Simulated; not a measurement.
System: Cr, space group P6_3/mmc (No. 194).

The given structure:
```
Cr
1.0
     2.45688    0.00000    0.00000
    -1.22844    2.12772    0.00000
     0.00000    0.00000    4.39433
Cr
2
Direct
  0.33333 0.66667 0.25000
  0.66667 0.33333 0.75000
```

Input of one of the runs behind the figure:
```
crystal:
  lattice:
    - [2.4236774908, 0.0, 0.0]
    - [-1.2118387454, 2.0989662776, 0.0]
    - [0.0, 0.0, 4.3349442633]
  atoms:
    - { symbol: Cr, position: [0.3333333333, 0.6666666667, 0.25], spin: 1.5 }
    - { symbol: Cr, position: [0.6666666667, 0.3333333333, 0.75], spin: -1.5 }
hamiltonian:
  xc: pbesol
  pseudopotentials:
    kind: paw
    paw:
      Cr: "pseudopotentials/Cr.paw"
basis:
  ecutwfc: 420
  fft_grid_basis: typed
kpoints:
  mp_grid: { grid: [16, 16, 8], shift: [0, 0, 0] }
magnetization:
  spin_polarized: true
scf:
  occupations: { method: fermi_dirac, width: 0.05 }
  lower_state_search: "off"
output:
  stress: true
  write_density: true
  write_potential: true
  elf: true
  volumetric_format: npy
```

How it was computed, with an electronic-structure code: plane-wave DFT, scalar-relativistic PAW made under PBE with cores redone for the functional, no dispersion; the given relaxed cell is scaled uniformly, energy at zero smearing counts from the unscaled cell, pressure at the given Fermi-Dirac smearing is positive in compression. Level: PBEsol, spin-polarised. The state reached is without moments.

- wave cutoff: 420 eV
- smearing width: 0.05 eV
- k mesh: 16×16×8

V(given) is 11.49 Å³/atom.

What does the calculation give for the energy change per atom and pressure against V/V(given)? The V/V(given) takes the values 0.88, 0.92, 0.96, 1.00, 1.04, 1.08, 1.12.

A third-order Birch–Murnaghan fit gives V0 = 11.48 Å³/atom, B0 = 257 GPa and B′ = 4.1. The energy change per atom is 164 meV at V/V(given) 0.88 and 110 meV at 1.12; the lowest computed point is at V/V(given) 1.00 (0 meV). The pressure falls from 42.64 GPa at V/V(given) 0.88 to −23.01 GPa at 1.12, and changes sign near 1.00.

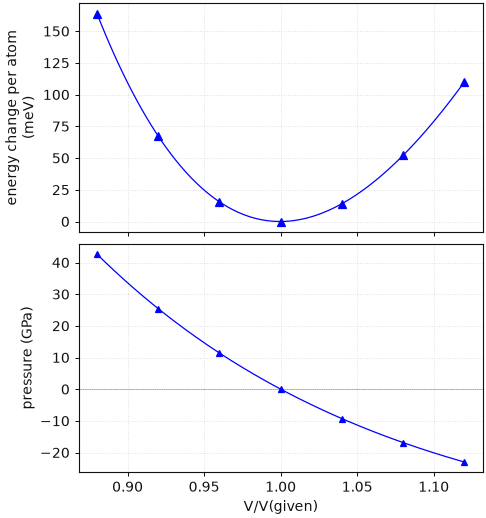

Note: search for a lower magnetic state is off.

Timing: 7 timed runs behind this (PBEsol equation of state; inputs of 2 atoms) needed 17 to 25 s of wall time each (median 20 s), on 2 threads of Arm Neoverse V1. The hosts were shared, and the program was a development build.
